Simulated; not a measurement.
# KYSe$_{2}$: what the fields show

```cif
data_structure
_symmetry_space_group_name_H-M 'P 1'
_symmetry_Int_Tables_number 1
_cell_length_a 4.2146
_cell_length_b 4.2146
_cell_length_c 23.0202
_cell_angle_alpha 90.000
_cell_angle_beta 90.000
_cell_angle_gamma 120.000
_cell_volume 354.13
loop_
_atom_site_label
_atom_site_type_symbol
_atom_site_fract_x
_atom_site_fract_y
_atom_site_fract_z
_atom_site_occupancy
Y1 Y 0.33333 0.66667 0.16667 1
Y2 Y 0.00000 0.00000 0.50000 1
Y3 Y 0.66667 0.33333 0.83333 1
K1 K 0.00000 0.00000 0.00000 1
K2 K 0.66667 0.33333 0.33333 1
K3 K 0.33333 0.66667 0.66667 1
Se1 Se 0.00000 0.00000 0.23496 1
Se2 Se 0.66667 0.33333 0.56830 1
Se3 Se 0.33333 0.66667 0.90163 1
Se4 Se 0.66667 0.33333 0.09837 1
Se5 Se 0.33333 0.66667 0.43170 1
Se6 Se 0.00000 0.00000 0.76504 1
```

Space group R-3m; built by placing these elements on a known structure type.

The calculation used DFT, PAW plane waves, PBE.

Core electrons are frozen (PAW), and the valence fields are smoothed inside the atomic spheres.

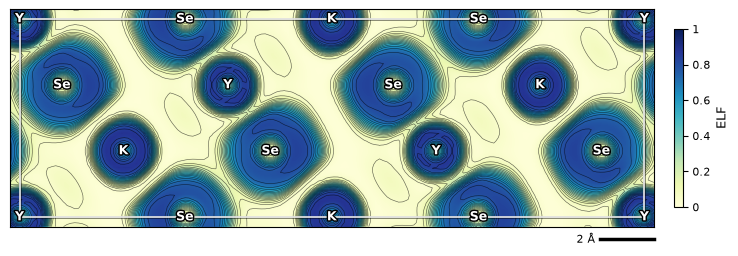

Figure 1. Electron localisation function on the (110) plane of the conventional cell.

Read the bonding off the picture.

Atoms in the plane: Y, K and Se. Y–Se (2.90 Å): the ELF is about 0.40 at the midpoint: an ionic contact with no shared pair. K–Se (3.32 Å): the ELF is about 0.15 at the midpoint and 0.05 at its lowest between the atoms (a closed-shell, largely ionic contact). The features right at Y and K lie inside the PAW spheres, where the map follows smoothed inner orbitals and isn't to be read closely.

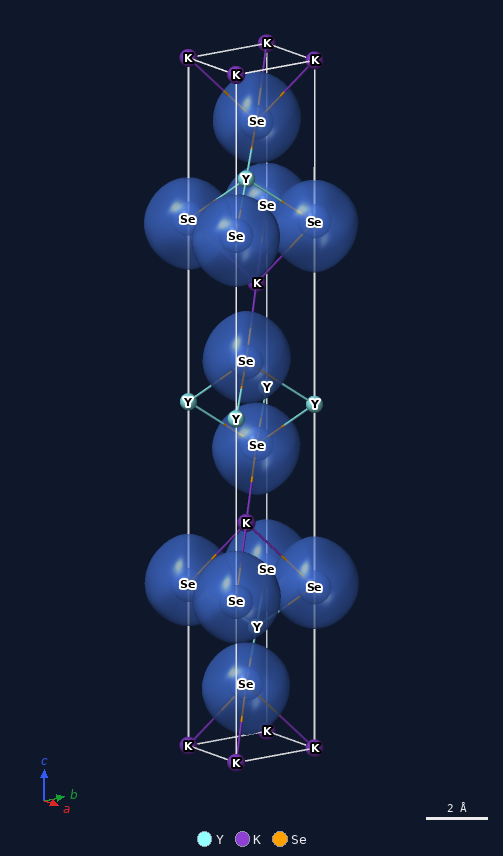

Figure 2. Isosurface of the ELF at 0.65 (blue), seen slightly off an axis. Core shells and regions of very low density are left out. Sticks mark near contacts.

Identify the bonds, lone pairs and shells in this picture.

The surface consists of six regions wrapped around Se (the valence shell of each), counted in one cell of 12 atoms. Any copies at cell faces, edges or corners count once.

Metal or insulator at this level of theory?

It is gapped, with a Kohn–Sham gap of 2.0 eV on the k-point mesh, an upper bound to the gap of this method.

Which way does charge flow, and how much by Bader's partition?

Electrons move from Y and K towards Se. Bader charges: Y +1.89, K +0.79 and Se −1.34 e.

The run behind this (4 atoms in its input) needed 24 s of wall time on 2 threads of Arm Neoverse V2, with a peak memory of 0.46 GiB. Command: `dft run input.yaml --threads 2 --pin off --max-ram 2560MiB --backend cpu --events-out ev --progress --plain --runs-dir out`. The host was shared, and the program was a development build.
